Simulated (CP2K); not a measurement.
System: InAs.

```cif
data_structure
_symmetry_space_group_name_H-M 'P 1'
_symmetry_Int_Tables_number 1
_cell_length_a 4.7312
_cell_length_b 4.7312
_cell_length_c 2.9109
_cell_angle_alpha 90.000
_cell_angle_beta 90.000
_cell_angle_gamma 120.000
_cell_volume 56.43
loop_
_atom_site_label
_atom_site_type_symbol
_atom_site_fract_x
_atom_site_fract_y
_atom_site_fract_z
_atom_site_occupancy
In1 In 0.00000 0.00000 0.00000 1
As1 As 0.66667 0.33333 0.00000 1
```

Space group P-6m2; a generated structure, not necessarily the stable one; computed pressure about 2 GPa in this cell.

The calculation used CP2K, Kohn-Sham DFT of a periodic cell, PBE, GTH-PBE with UZH-TZVP basis.

Q: What will maps of the valence pseudo-density and electron localisation function show?

A: In–As (2.73 Å): the density is about 0.33 e/Å³ at the midpoint; the ELF is about 0.50 at the midpoint.

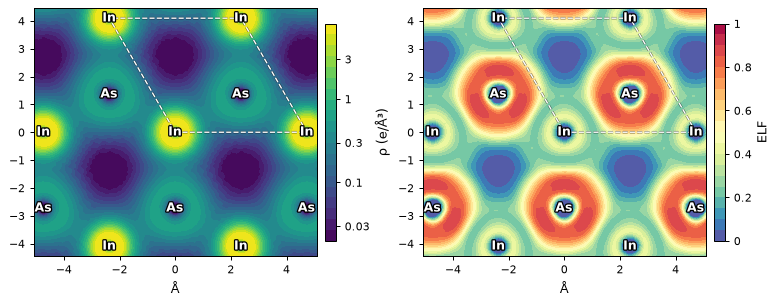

Computed valence pseudo-density and electron localisation function on the (001) plane of the conventional cell, in this order. 

The density is the valence pseudo-density of a pseudopotential calculation; it isn't the true density close to the nuclei.

Timing: the PBE single point behind this (2 atoms in its input) took 70 s of wall time on one thread of Arm Neoverse V1. Command: `OMP_NUM_THREADS=1 cp2k.psmp -i inas_scf.inp -o inas_scf.out`. The host was shared with other jobs.
